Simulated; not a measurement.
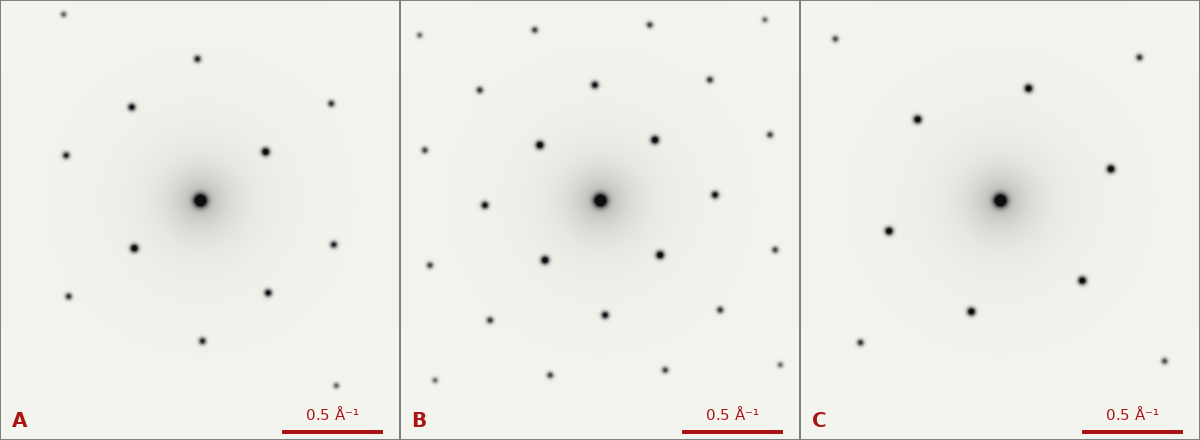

Computed electron diffraction patterns, 300 kV, single scattering only, B = 0.5 Å².

All three come from Cu, space group Pm-3m (No. 221), a = 2.456 Å. Structure: the end point of a relaxation with DFT, BLYP, plane waves (420 eV) with PAW, scalar-relativistic; the starting structure was generated, so it need not be a known form of this composition.

| atom | site | symmetry | x | y | z |
| --- | --- | --- | --- | --- | --- |
| Cu | 1a | m-3m | 0.0000 | 0.0000 | 0.0000 |

Assign the zone axes [001], [110], [111] to A, B and C.

Answer. A is [110]: rectangular net of 0 0 1 at d = 2.46 Å and 1 -1 0 at d = 1.74 Å, at 90.0°. B is [001]: square net of 1 0 0 at d = 2.46 Å and 0 1 0 at d = 2.46 Å, at 90.0°. C is [111]: hexagonal net of -1 1 0 at d = 1.74 Å and -1 0 1 at d = 1.74 Å, at 60.0°.

Timing: the BLYP relaxation behind this took 6.3 s on 2 threads of Arm Neoverse N1. The host was shared, so the time is rough. The program was a development build.
